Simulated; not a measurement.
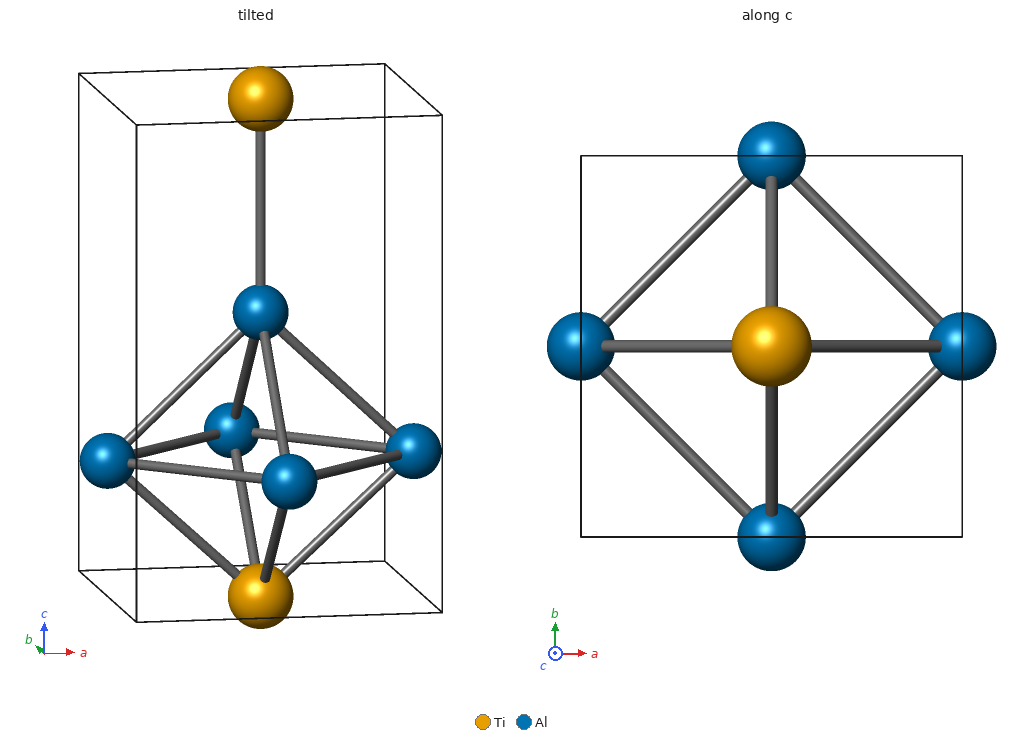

Crystal structure, ball-and-stick style, seen slightly off an axis and along the c axis. The conventional unit cell is drawn as a box. Cell: a = 3.94 Å, b = 3.94 Å, c = 6.39 Å, α = 90.00°, β = 90.00°, γ = 90.00°.

It goes back to a random cell made by a generator, so it need not be a real form of the compound. Earlier steps of the study may have refined or changed the cell and positions. A calculation with the program used it as input.

Q: What is this?

A: The structure is one of TiAl₃. It belongs to space group P4mm (No. 99) and has a primitive tetragonal lattice. Content of the cell: 1 Ti, 3 Al (Z = 1). Ti is coordinated by five Al at about 2.7 Å. Al takes two kinds of site: 2c with six Al and two Ti in a distorted cubic arrangement (about 2.7 to 2.8 Å to Al, 2.7 Å to Ti); 1b with four Al and one Ti (about 2.7 Å to Al, 2.7 Å to Ti). The bonds build a three-dimensional framework.

Setup: unnamed code, DFT PBE, scalar-relativistic, plane waves, PAW; a cutoff energy of 420 eV, a 12×12×8 sampling of the Brillouin zone, Gaussian smearing of 0.1 eV, no spin polarisation.

Q: Is the electronic structure metallic or gapped?

A: No gap: in this calculation bands cross the Fermi level.

Q: What charge does Bader's analysis assign to each element?

A: Ti +0.78 e; Al -0.38 to -0.01 e.

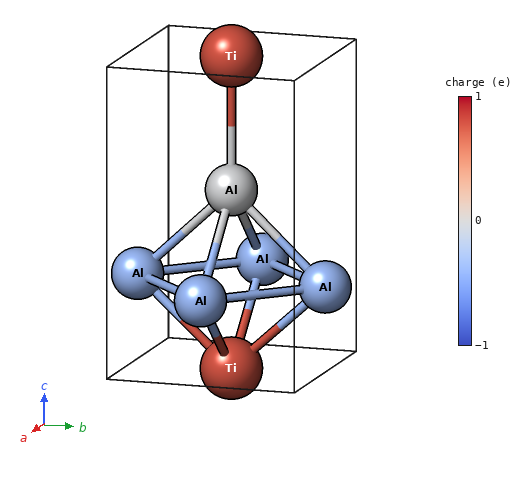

The atoms coloured by those charges. The run's cell of 4 atoms is drawn.

Q: Can this geometry be taken as optimised?

A: Yes. All forces vanish to within 0.01 eV/Å. The pressure is 0.0 GPa, close to zero.

The PBE single point behind this (4 atoms in its input) took 1.7 min (wall time) on one thread of Intel Xeon at 2.7 GHz, with a peak memory of 0.6 GiB. The command was `dft run input.yaml --threads 1 --pin off --max-ram 2560MiB --backend cpu --events-out ev --progress --plain --runs-dir out`. The host was shared, so the time is rough. The program was a development build.
